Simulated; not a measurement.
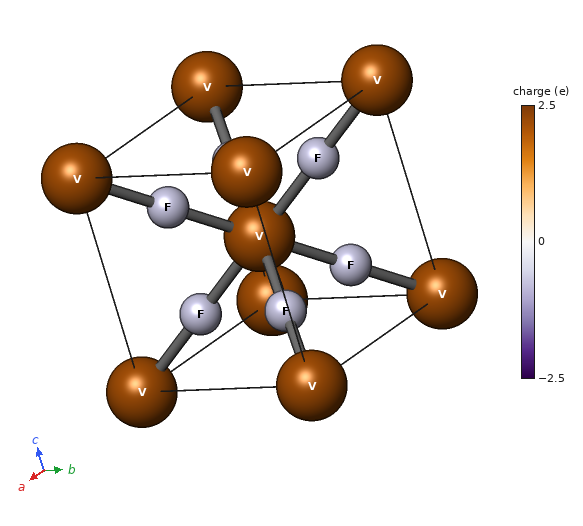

This ball-and-stick model is shown slightly off an axis. The simulation cell is drawn as a box. The atoms of this VF$_{3}$ cell are coloured by their Bader charge.

Level of theory: DFT, PAW plane waves, r2SCAN+U. Settings were 500 eV cutoff, k-points on a 5×5×5 grid, Gaussian smearing of 0.051 eV, U_eff = 1.91 eV on V d, collinear spins. The state is antiferromagnetic.

Q: Who donates electrons here and who accepts them?

A: Most positive: V; most negative: F. Charges: about V +2.2 e; F -0.7 e.

Provenance: a generated cell, made by putting these elements into a known structure type (the compound may or may not exist in this form); not relaxed. A calculation with the program used it as input.

The run behind this (8 atoms in its input) needed 5.2 min (wall time) on one thread (processor not recorded). The program was a development build.
